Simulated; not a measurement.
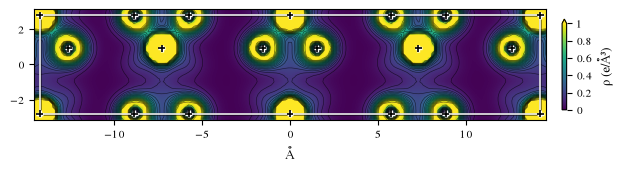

The valence electron density on a plane through atoms (crosses mark nuclei in the plane).

All numbers below come from DFT PBE, scalar-relativistic, plane waves, PAW.

Candidates:
A. CdHg$_{5}$Te$_{6}$, a = 4.34 Å, b = 4.34 Å, c = 21.28 Å, α = 90.00°, β = 90.00°, γ = 120.00°. Space group P-3m1; a structure generated by program, which may or may not match a known phase.
B. NbMo$_{3}$S$_{8}$, a = 3.23 Å, b = 3.23 Å, c = 28.44 Å, α = 90.00°, β = 90.00°, γ = 120.00°. Space group P-6m2; a structure generated by program, which may or may not match a known phase; computed without spin polarisation.
C. TlPb$_{2}$, a = 5.71 Å, b = 5.71 Å, c = 3.41 Å, α = 90.00°, β = 90.00°, γ = 120.00°. Space group P6/mmm; a structure generated by program, which may or may not match a known phase; computed without spin polarisation.

Question: Which candidate gave the map?

Answer: Candidate B: NbMo$_{3}$S$_{8}$ on the (110) plane of the conventional cell, which holds Nb, Mo and S. Mo–S (2.42 Å): ρ is about 0.59 e/Å³ halfway. Nb–S (2.46 Å): ρ is about 0.54 e/Å³ halfway.

Wall times: PBE cell relaxation (12 atoms), 2.1 min on 4 threads; PBE single point (2 runs, 3 to 12 atoms), 53 s to 9.2 min each on one thread. They ran on Arm Neoverse V1 or Arm Neoverse V2. The times give a sense of scale, and aren't a controlled comparison. The hosts were shared, so the times are rough. The program was a development build.
